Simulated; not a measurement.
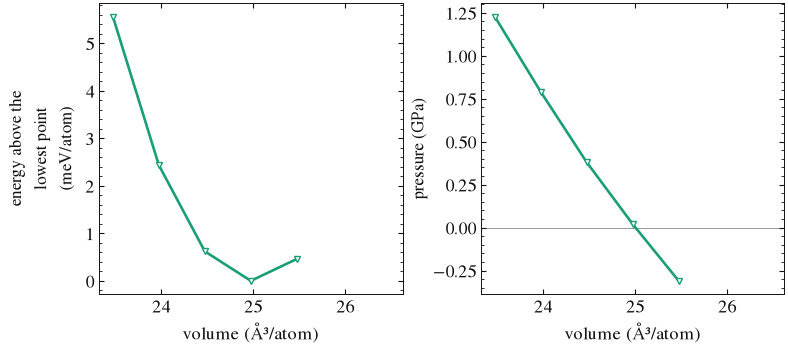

The figure shows the energy above the lowest point and pressure against volume for Eu, space group Fm-3m (No. 225) (one of a set of cubic test structures, which need not be the stable phase).

Calculation (development build): equation of state of a cubic crystal from periodic Kohn-Sham density functional theory without spin, third-order Birch-Murnaghan fit to the free energies; pressure corrected for the finite basis. Level: PBE.

| setting | value |
| --- | --- |
| structure type | fcc |
| atoms in cell | 1 |
| space group number | 225 |
| lattice centring | face-centred primitive |
| k mesh | 20×20×20 |
| occupation method | Fermi–Dirac |
| occupation width | 0.06123 eV |
| wave cutoff | 700 eV |
| datasets | soft-1 PAW |
| density tolerance | 1e−09 eV |
| bands | 16 |
| density cutoff ratio | 4 |
| search for lower states | default |

The points at volume 25.97 Å³/atom and 26.47 Å³/atom are left out of the plot. What values does the calculation give there?

```tsv
volume (Å³/atom)	energy above the lowest point (meV/atom)	pressure (GPa)
25.97	1.917	-0.620
26.47	4.278	-0.900
```

Limits of the calculation: cubic model structure, not the ambient form; modest k-mesh, values are not fully converged in k; open f shell treated without spin.
